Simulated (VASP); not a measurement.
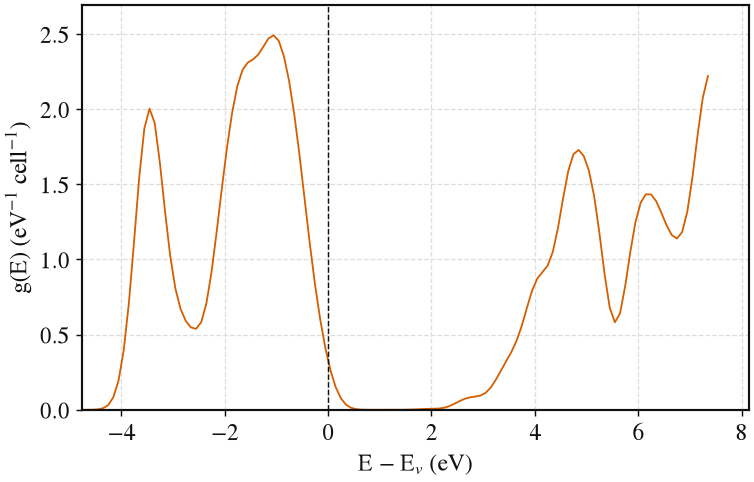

Density of states. Energies are counted from the top of the valence band. The DOS curve is built from the levels of the k mesh with Gaussians 0.55 eV wide, which also blur the band edges; ripples of that width can come from the mesh.

System: zincblende CdSe, space group F-43m (No. 216), 2 atoms in the primitive cell.

```
Cd Se
1.0
     0.00000    3.04621    3.04621
     3.04621    0.00000    3.04621
     3.04621    3.04621    0.00000
Cd Se
1 1
Cartesian
  0.0000 0.0000 0.0000
  1.5231 1.5231 1.5231
```

Method: TB-mBJ, VASP PAW PBE potentials, release 64 (Cd, Se), no spin polarisation, no spin-orbit coupling, 8×8×8 k mesh, 520 eV cutoff, Gaussian smearing of 0.03 eV (VASP 6.6.1).

> Metal or insulator, going by the density of states?

There is a gap; over the k points computed it is 1.94 eV (direct to within 0.02 eV).

The PAW data sets were made with another functional. Spin-orbit coupling is left out, which matters for Se. This is a model potential built to give gaps, with no total energy. The usual form of CdSe is wurtzite, though both occur.

Timing: the TB-mBJ band structure behind this (2 atoms in its input) needed 2.3 min on one MPI rank of Intel Xeon Platinum 8259CL (Skylake/Cascade Lake). Launch command: `mpirun -np 1 vasp_std > vasp.out`. The host was shared with other jobs, which can slow a run.
